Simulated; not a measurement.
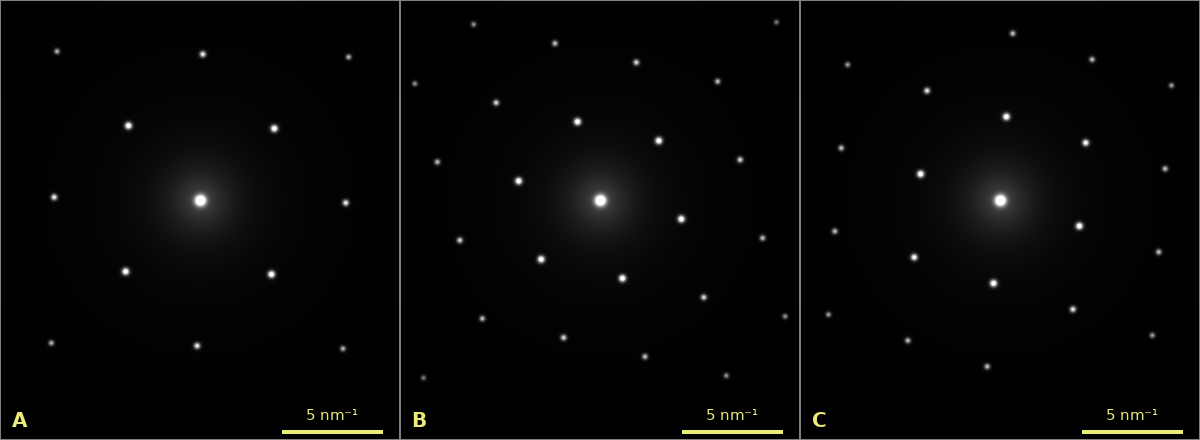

Simulated selected-area electron diffraction patterns (300 kV, kinematic approximation, thin crystal, B = 0.5 Å² for all atoms).

All three come from Nb, space group I4/mmm (No. 139), a = 2.743 Å, c = 4.910 Å. Structure: the geometry relaxed with DFT PBE, scalar-relativistic, plane waves, PAW; the starting structure was generated, so it need not be a known form of this composition.

Assign the zone axes [001], [100], [111] to A, B and C.

A is [001]: square net of 1 -1 0 at d = 1.94 Å and 1 1 0 at d = 1.94 Å, at 90.0°. B is [100]: centred rectangular net of 0 0 2 at d = 2.46 Å and 0 1 1 at d = 2.39 Å, at 60.8°. C is [111]: centred rectangular net of -1 0 1 at d = 2.39 Å and 0 -1 1 at d = 2.39 Å, at 76.2°.

Timing: the PBE cell relaxation behind this took 2 min (wall time) on one thread (processor not recorded). The program was a development build.
